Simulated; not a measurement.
Input of the run:

```
crystal:
  lattice:
    - [4.10737068, 2.05368534, 2.05368534]
    - [2.05368534, 4.10737068, 2.05368534]
    - [2.05368534, 2.05368534, 4.10737068]
  atoms:
    - { symbol: Co, position: [0.0, 0.0, 0.0], spin: 4.0 }
    - { symbol: Co, position: [0.5, 0.5, 0.5], spin: -4.0 }
    - { symbol: "N", position: [0.25, 0.25, 0.25] }
    - { symbol: "N", position: [0.75, 0.75, 0.75] }
  symmetry: { detect: false, time_reversal: true }
kpoints:
  mp_grid: { grid: [7, 7, 7], shift: [0, 0, 0] }
  band_path:
    path:
      - [0.0, 0.0, 0.0]
      - [0.5, 1.0, 0.5]
      - [0.875, 1.25, 0.875]
      - [1.125, 1.125, 0.75]
      - [0.0, 0.0, 0.0]
      - [1.0, 1.0, 1.0]
      - [1.0, 1.25, 0.75]
      - [0.5, 1.0, 0.5]
    npoints: 20
magnetization:
  spin_polarized: true
scf:
  occupations: { method: fermi_dirac, width: 0.0131 }
  lower_state_search: "off"
  max_iter: 200
hamiltonian:
  pseudopotentials: { kind: paw }
  xc: pbe
  hubbard:
    projectors: all-electron-ortho-atomic
    sites: [{ species: Co, l: d, u_eff: 6.21 }]
basis:
  ecutwfc: 420
  fft_grid_basis: typed
output:
  forces: true
  stress: true
  eigenvalues: true
  bader: true
  populations: true
  elf: true
  write_potential: true
  volumetric_format: npy
  dos:
    e_range: [-12, 8]
    de: 0.05
    projected: { site_lists: { Co: [Co], "N": ["N"] } }
checkpoint:
  read: saved_state
```

Launched with:
```bash
dft run input.yaml --threads 1 --pin off --max-ram 2560MiB --backend cpu --events-out ev --progress --plain --runs-dir out
```

What Bader charges does it give?

The Bader charges are Co +1.25 e and N −1.25 e. Electrons move from Co to N, 2.5 e a cell. The largest moments sit on Co, up to 2.4 μB, all parallel; the cell's net moment is 4.0 μB.

The structure was built from a prototype or by substitution, so it need not be a known phase. Some starting moments didn't survive the run. The cell is at 24 GPa in this functional.

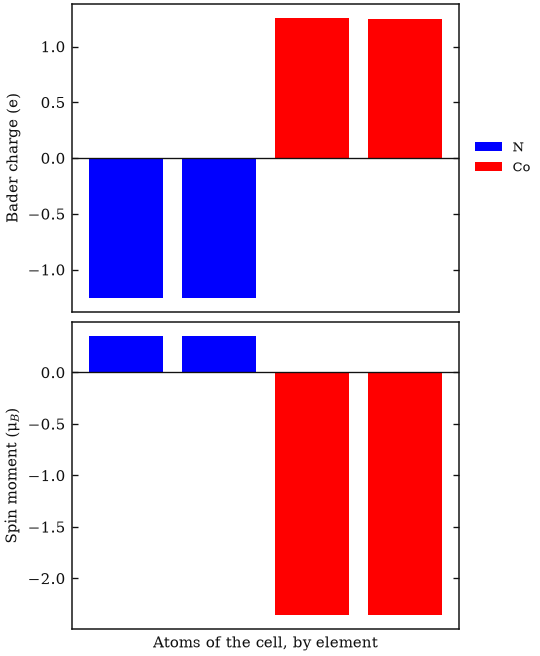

Bader charges of the atoms (positive: electrons lost), with their spin moments below.

Time and hardware: the run behind this (4 atoms in its input) took 79 s of wall time on one thread of Intel Xeon 6975P-C (Granite Rapids), with a peak memory of 0.76 GiB. The host was shared with other jobs. The program was a development build.
